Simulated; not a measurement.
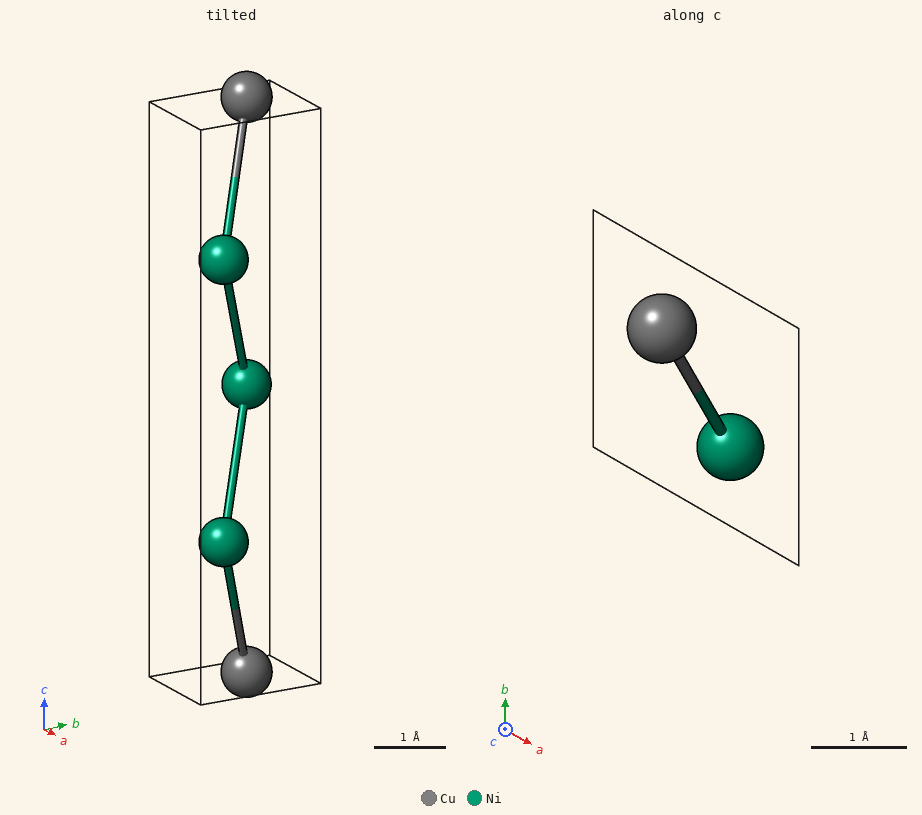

The structure above is drawn in ball-and-stick style and viewed slightly off an axis and along the c axis. The conventional unit cell is outlined; an atom on or near a face, edge or corner is repeated at each equivalent position. Cell: a = 2.50 Å, b = 2.50 Å, c = 8.26 Å, α = 90.00°, β = 90.00°, γ = 120.00°.

Origin of the cell: a structure type filled with these elements by a generator (whether the compound takes this form wasn't checked). Earlier steps of the study may have refined or changed the cell and positions. It went into a calculation with the program.

**Describe the arrangement of the atoms.**

The material is CuNi3. Its lattice is primitive hexagonal, its space group P-6m2 (No. 187). In the cell are 1 Cu, 3 Ni, which makes 1 formula unit. Cu is coordinated by six Cu and six Ni in an anticuboctahedral arrangement (about 2.5 Å to Cu, 2.5 Å to Ni). Ni takes two kinds of site: 1d with twelve Ni in an anticuboctahedral arrangement at about 2.5 Å; 2i with nine Ni and three Cu in an anticuboctahedral arrangement (about 2.5 Å to Ni, 2.5 Å to Cu). The bonds build a three-dimensional framework.

Results below were computed with DFT PBE, scalar-relativistic, plane waves, PAW; the settings were wavefunction cutoff 420 eV, Brillouin-zone sampling on a 24×24×6 mesh, Gaussian smearing of 0.1 eV, collinear spins.

**Which atoms carry magnetic moments in this run, and how do they order?**

The state reached is ferromagnetic. Sizes: Ni 0.5 to 0.7 μB; net moment 1.6 μB in the run's cell of 4 atoms.

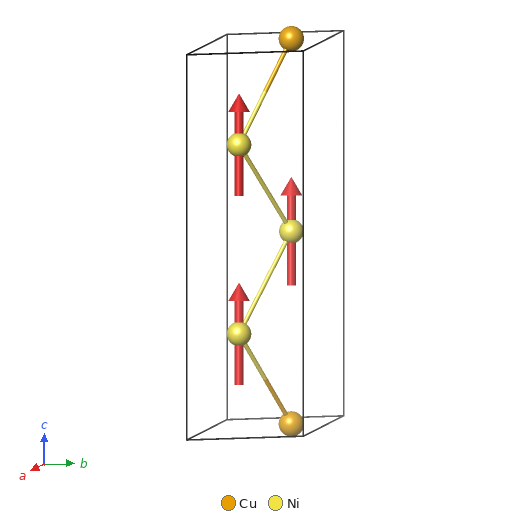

Site moments above 0.25 μB as arrows, small induced ones on non-metal atoms left out (red along the largest or up, blue against, purple across). The run's cell of 4 atoms is drawn.

**Does it come out as a metal, or with a gap?**

No gap: in this calculation bands cross the Fermi level.

**Give the Bader charge of each element.**

Cu +0.03 e; Ni -0.02 to +0.01 e.

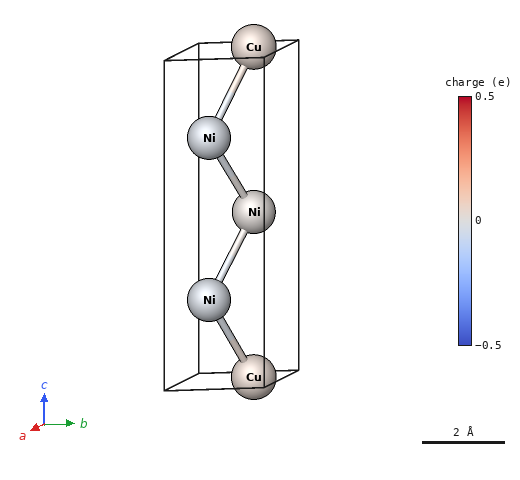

The atoms coloured by those charges. The run's cell of 4 atoms is drawn.

**Has the structure come to rest?**

Yes. All forces vanish to within 0.01 eV/Å. The pressure is 0.0 GPa, close to zero.

A run of the calculation behind this (4 atoms in its input, 2 SCF iterations) needed 4.9 min on one thread of Arm Neoverse V2, with a peak memory of 0.94 GiB. Launch command: `dft run input.yaml --threads 1 --pin off --max-ram 2560MiB --backend cpu --events-out ev --progress --plain --runs-dir out`. The host was shared, and the program was a development build.
